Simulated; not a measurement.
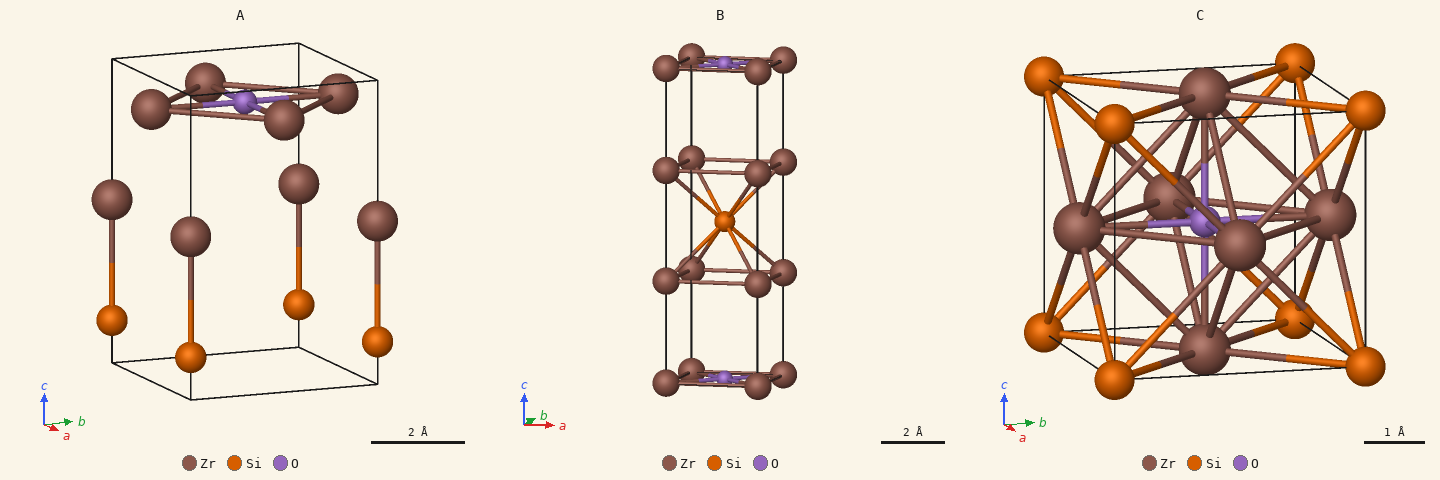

Three structures of Zr$_{3}$SiO, each relaxed to rest (conventional cells in solid outline, small ones repeated, each panel with its own scale). Method: DFT PBE, scalar-relativistic, plane waves, PAW, without spin polarisation.

> What are the structures shown?

A: 5 atoms a cell on a primitive tetragonal lattice, P4mm; B: 5 atoms a cell on a primitive tetragonal lattice, P4/mmm; C: cubic antiperovskite, Pm-3m.

> Which of these is lowest in energy, and how far above it do the others lie?

C, then B (+283 meV/atom) and A (+655 meV/atom), energies at zero smearing.

> Collect the results in a table.

| panel | structure | E − E(lowest) (meV/atom) | volume (Å³/atom) | gap (eV) |
| --- | --- | --- | --- | --- |
| C | Pm-3m | 0 | 17.0 | metal |
| B | P4/mmm | 283 | 19.1 | metal |
| A | P4mm | 655 | 25.4 | metal |

Some of these may be structure types tried for this composition rather than known phases, and the most stable form need not be among them. Gaps are taken on the k-mesh, the band path or extra points of each run.

Cost: 3 timed runs behind this (PBE cell relaxation; inputs of 5 atoms) took 21 s to 2.2 min of wall time each, on one thread of Arm Neoverse V1. Launch command: `dft run input.yaml --threads 1 --pin off --max-ram 2560MiB --backend cpu --events-out ev --progress --plain --runs-dir out`. The hosts were shared, and the program was a development build.
